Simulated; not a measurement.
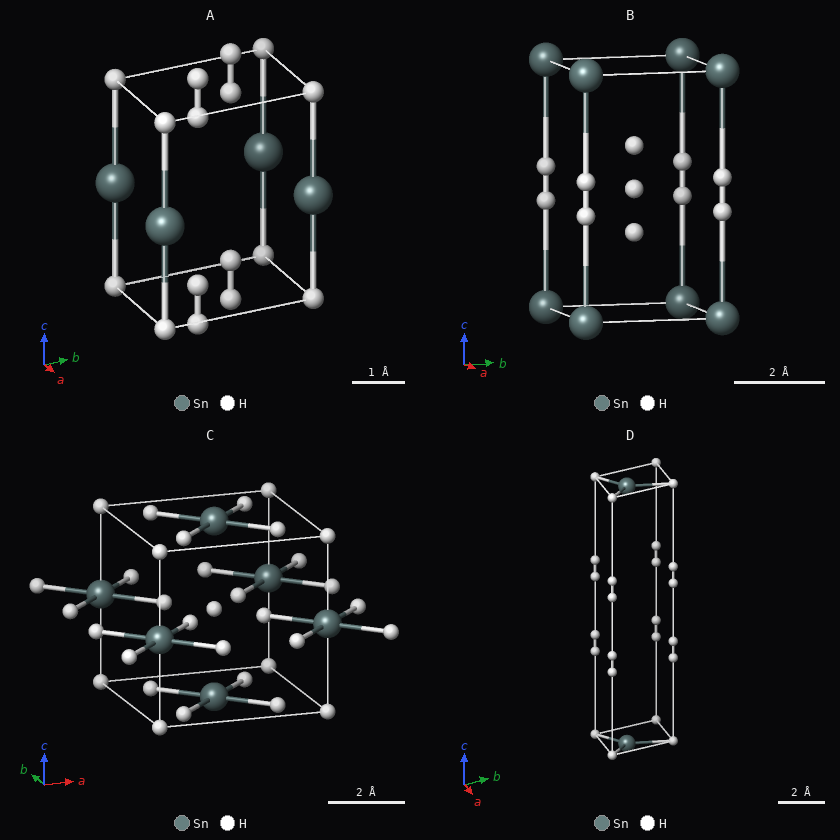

Four structures of SnH$_{5}$, each relaxed to rest (conventional cells in solid outline, small ones repeated, each panel with its own scale). Method: DFT PBE, scalar-relativistic, plane waves, PAW, without spin polarisation.

Name the structure in each panel.

Answer. A: 6 atoms a cell on a primitive hexagonal lattice, P6/mmm; B: 6 atoms a cell on a primitive tetragonal lattice, P4/mmm; C: 12 atoms a cell on a body-centred tetragonal lattice, I4/mmm; D: 6 atoms a cell on a primitive hexagonal lattice, P-6m2.

Rank them by energy, lowest first.

Answer. D, then A (+77 meV/atom), B (+120 meV/atom) and C (+439 meV/atom), energies at zero smearing.

Collect the results in a table.

Answer.
| panel | structure | E − E(lowest) (meV/atom) | volume (Å³/atom) | gap (eV) |
| --- | --- | --- | --- | --- |
| D | P-6m2 | 0 | 21.9 | metal |
| A | P6/mmm | 77 | 9.6 | metal |
| B | P4/mmm | 120 | 9.3 | metal |
| C | I4/mmm | 439 | 8.9 | metal |

Some of these may be structure types tried for this composition rather than known phases, and the most stable form need not be among them. Gaps are taken on the k-mesh, the band path or extra points of each run.

Time and hardware: 4 timed runs behind this (PBE cell relaxation; inputs of 6 atoms) took 18 s to 4.6 min of wall time each, on one thread of Arm Neoverse V2 or Intel Xeon at 2.5 GHz (Skylake/Cascade Lake). The hosts were shared, so the times are rough. The program was a development build.
